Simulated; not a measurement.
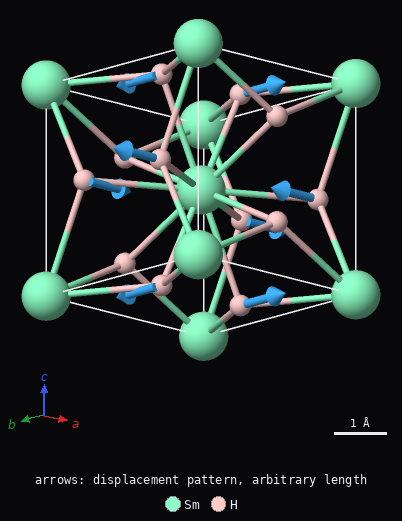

Phonons of solid SmH3 (a generated structure), space group Pm-3n (No. 223), at the zone centre. The optical levels lie at 135 (×3), 407 (×3), 768 (×3), 869 (×3), 909 (×3), 938 (×3), 1137, 1153 (×2) cm⁻¹. One mode is drawn. The blue arrows give the relative displacements of the atoms. A ball-and-stick model of the cell of the calculation, seen from a free direction.

Level of theory: DFT PBE, scalar-relativistic, plane waves, PAW; 4f electrons in the core of a trivalent norm-conserving potential. Settings: plane-wave cutoff 690 eV; k-point mesh 8 × 8 × 8; occupations gaussian; smearing width 0.01 eV; no spin polarisation.

Frequencies are those without the non-analytic (LO–TO) term.

**To which level does it belong?**

The level at 938 cm⁻¹. This is the T₂g mode (triply degenerate; one member of the set is drawn), optical level 6 of 8, counted from below, Raman-active by symmetry. The Sm atoms stay at rest; atoms of one kind move against one another, with no net shift of their sublattice; it stretches short H–Sm bonds (2.37 Å).

Timing: the PBE phonon run behind this took 18 min of wall time on one thread of Intel Xeon at 2.7 GHz, with a peak memory of 2 GiB. Command: `dft run input.yaml --threads 1 --pin off --max-ram 2560MiB --backend cpu --events-out ev --progress --plain --runs-dir out`. The host was shared with other jobs. The program was a development build.
